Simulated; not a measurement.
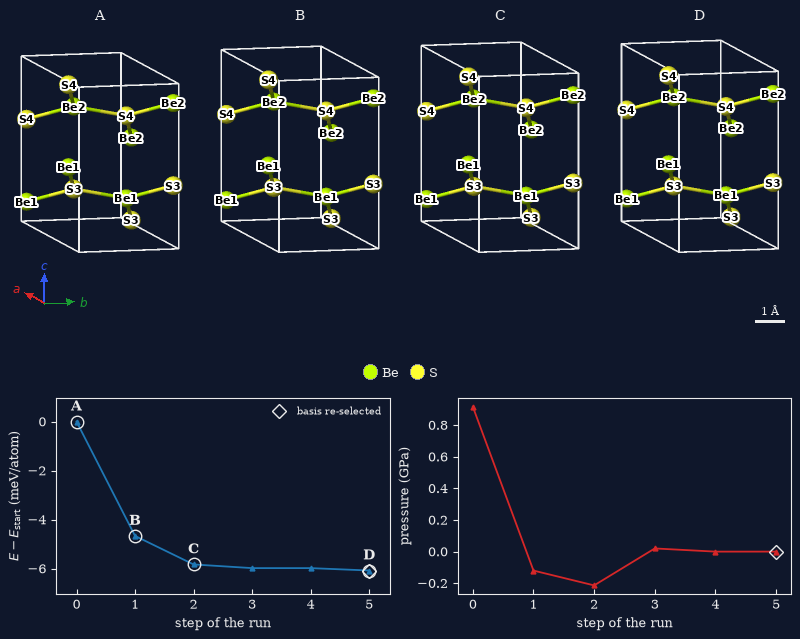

Frames of a relaxation of a crystal of BeS (built on the h-MgO (five-fold) type), marked on the history of the run. Style: ball-and-stick. Shown: the cell of the calculation, from a free direction.

Theory: DFT, r2SCAN+rVV10, plane waves, PAW. (plane-wave cutoff 500 eV; k-point mesh 12 × 12 × 4; occupations fermi dirac; smearing width 0.03 eV; no spin polarisation; cell and atoms relaxed; force threshold 0.01 eV/Å; at most 120 steps)

### What happens along the run?

Over 4 accepted moves (5 points after the start) the energy falls by 6.1 meV per atom. All forces vanish by symmetry, so only the cell relaxes. The pressure goes from 0.92 to 0.00 GPa. The SCF was repeated once at an unchanged geometry on a basis and grid sized afresh for the cell, which shifted the energy by 0.1 meV per atom at most. The atoms keep their places relative to the cell (all moves are under 0.005 Å). Cell: a = b 3.472 → 3.464 Å (−0.2 %), c 6.194 → 6.657 Å (+7.5 %). Volume +7.0 %. Near-neighbour distances that change, for instance: Be1–S3 2.005 → 2.000 Å. The space group stays P6_3/mmc (No. 194). Energy changes below include the shifts from bases selected anew. From step 0 to 1: volume +4.0 %, energy −4.7 meV per atom. From step 1 to 2: volume +2.1 %, energy −1.2 meV per atom. From step 2 to 5: volume +0.7 %, energy −0.2 meV per atom.

```csv
step,"E − E(0), meV/atom","pressure, GPa","volume, Å³/atom",note
0,0.00,0.92,16.166,
1,-4.67,-0.12,16.819,
2,-5.83,-0.21,17.176,
3,-5.98,0.02,17.264,
4,-5.98,0.00,17.291,
5,-6.08,0.00,17.291,"same geometry, new basis"
```

Run time: the r2SCAN+rVV10 relaxation behind this (4 atoms in its input) took 25 s of wall time on 2 threads of Arm Neoverse V2, with a peak memory of 0.62 GiB. The command was `dft run input.yaml --threads 2 --pin off --max-ram 2211MiB --backend cpu --events-out ev --progress --plain --runs-dir out`. The host was shared, so the time is rough. The program was a development build.
